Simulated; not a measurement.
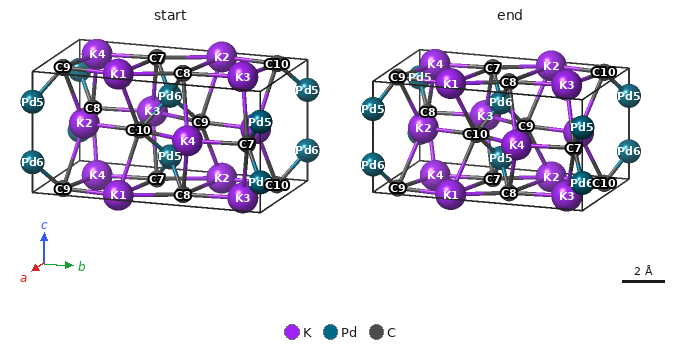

The structure of solid K₂PdC₂ (built on the K2ZnO2-72 type type) before (left) and after (right) a relaxation, at one scale.

A ball-and-stick model of the conventional cell (2 times the calculation's cell), seen slightly off an axis. Lengths and directions refer to the drawn axes.

These are results of DFT, PBEsol, plane waves, PAW, not measurements. Settings: plane-wave cutoff 420 eV; k-point mesh 6 × 6 × 6; occupations fermi dirac; smearing width 0.03 eV; no spin polarisation; cell and atoms relaxed; force threshold 0.01 eV/Å; at most 120 steps.

Summarise the run.

After 8 accepted moves (10 points after the start) the energy has fallen by 2.789 eV per cell of the calculation. The largest force component goes from 1.9 to 0.0039 eV/Å. Pressure: −9.88 GPa at the start and 0.01 GPa at the end. The SCF was repeated twice at an unchanged geometry on a basis and grid sized afresh for the cell, which shifted the energy by 12.5 meV per cell of the calculation at most. The largest moves relative to the cell, 0.19 Å, are those of C7, C8, C9 and C10. C8 goes along [−1 −2 0]. Largest moves by element: C 0.19 Å, K 0.08 Å. Pd stays in place. Cell: a 6.721 → 6.655 Å (−1.0 %), b 11.733 → 10.781 Å (−8.1 %), c 6.051 → 5.544 Å (−8.4 %). Volume −16.6 %. Among the contacts that change: K1–C8 3.145 → 2.853 Å, K1–K3 3.536 → 3.249 Å, Pd5–Pd6 3.026 → 2.772 Å, Pd5–C10 2.262 → 2.011 Å. Bond angles that change, for instance: C7–Pd6–C10 120.5° → 130.3°, C8–K4–C8 131.4° → 121.6°, C8–K4–C10 71.2° → 64.9°. The space group stays Ibam (No. 72). Cost: 22 s on 4 threads of AMD EPYC 9R45 96-Core Processor (Zen 5) (shared host), peak memory 0.99 GiB.
